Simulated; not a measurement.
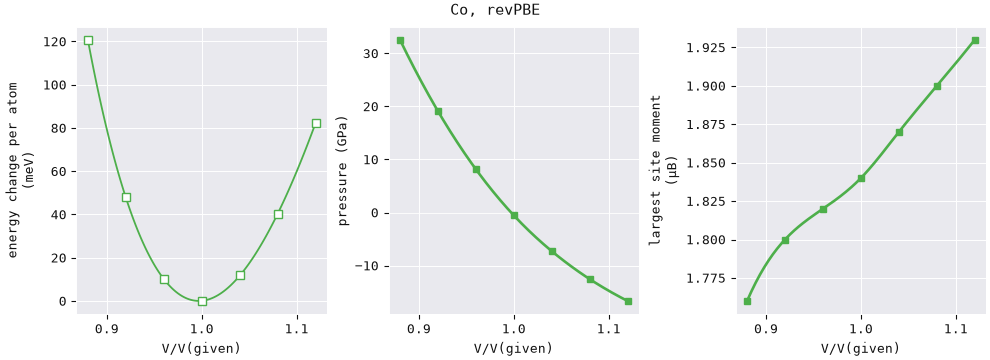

The figure shows the energy change per atom, pressure and largest site moment against V/V(given) for Co, space group Im-3m (No. 229).

Cell as given: a = 2.452 Å, b = 2.452 Å, c = 2.452 Å, α = 109.47°, β = 109.47°, γ = 109.47°; 1 atom.

Calculation: plane-wave DFT, scalar-relativistic PAW made under PBE with cores redone for the functional, no dispersion; the given relaxed cell is scaled uniformly, energy at zero smearing counts from the unscaled cell, pressure at the given Fermi-Dirac smearing is positive in compression. Level: revPBE, spin-polarised. The state reached is ferromagnetic.

wave cutoff 420 eV; smearing width 0.05 eV; k mesh 17×17×17.

V(given) is 11.36 Å³/atom.

> How stiff is the solid, and where is its volume at rest?

A third-order Birch–Murnaghan fit gives V0 = 11.32 Å³/atom, B0 = 193 GPa and B′ = 5.0.

> What does the pressure do across the range?

It falls from 32.57 GPa at V/V(given) 0.88 to −16.67 GPa at 1.12, and changes sign near 1.00.

Limits of the calculation: search for a lower magnetic state is off.

Timing: 7 timed runs behind this (revPBE equation of state) took 1.3 to 1.9 s of wall time each (median 1.7 s), on 2 threads (processor not recorded). The program was a development build.
